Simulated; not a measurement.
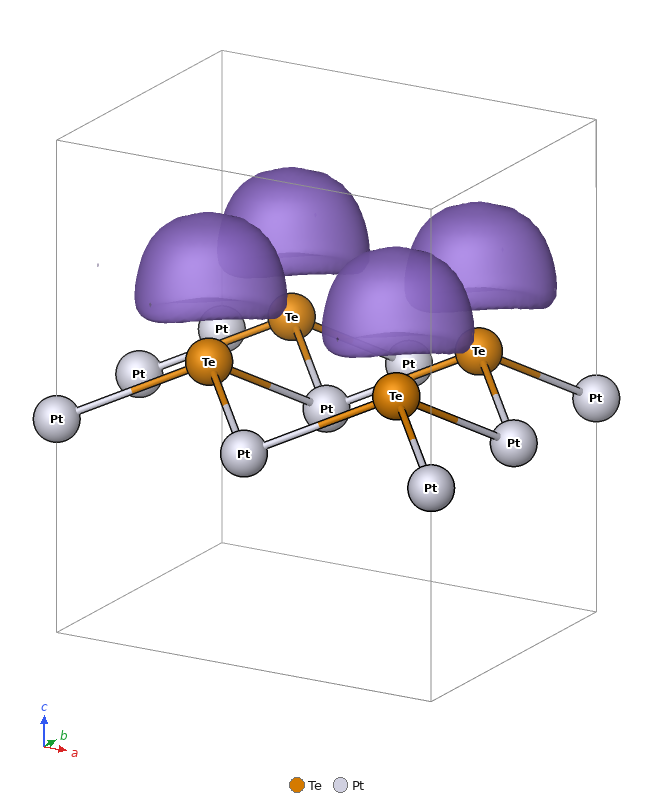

Figure. TePt. Isosurface of the ELF at 0.65 (purple), seen slightly off an axis. Only the valence region is drawn (cores and ρ < 0.01 e/Å³ removed). Sticks mark near contacts.

A structure generated by program, which may or may not match a known phase.

Theory: DFT PBE, scalar-relativistic, plane waves, PAW.

In a PAW calculation such maps are meaningful between the atoms, not at the nuclei.

### Where are the electrons localised?

The ELF exceeds this value in one lobe on Te, pointing away from the bonds (lone pairs), counted in one cell of 2 atoms. Counts are for one cell; the picture repeats the cell along the surface.

Values along the shortest contacts:
Te–Pt (2.55 Å): the ELF is about 0.50 at the midpoint.

Cost: the PBE cell relaxation behind this (2 atoms in its input) took 2.5 min on one thread of Intel Xeon at 2.7 GHz, with a peak memory of 0.7 GiB. The host was shared, so the time is rough. The program was a development build.
